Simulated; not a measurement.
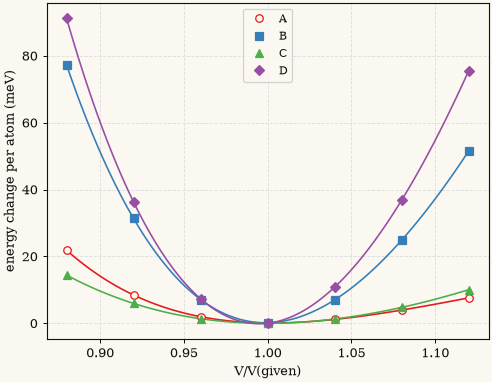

Plotted: energy change per atom against V/V(given), with one curve for each element, for B, Hg, K and Ti (all in space group Im-3m (No. 229)). The labels are replaced by letters.

How it was computed, with an electronic-structure code: plane-wave DFT, scalar-relativistic PAW made under PBE with cores redone for the functional, no dispersion; the given relaxed cell is scaled uniformly, energy at zero smearing counts from the unscaled cell, pressure at the given Fermi-Dirac smearing is positive in compression. Level: PBE, no spin polarisation.

```tsv
setting	value
wave cutoff	420 eV
smearing width	0.1 eV
```

> Which letter stands for which compound?

A: Hg; B: B; C: K; D: Ti.

Note: no dispersion: the cell expands far past the measured one (Hg).

Cost: 28 timed runs behind this (PBE equation of state) took 1.3 to 7.3 s of wall time each (median 2.9 s), on one thread (processor not recorded). The program was a development build.
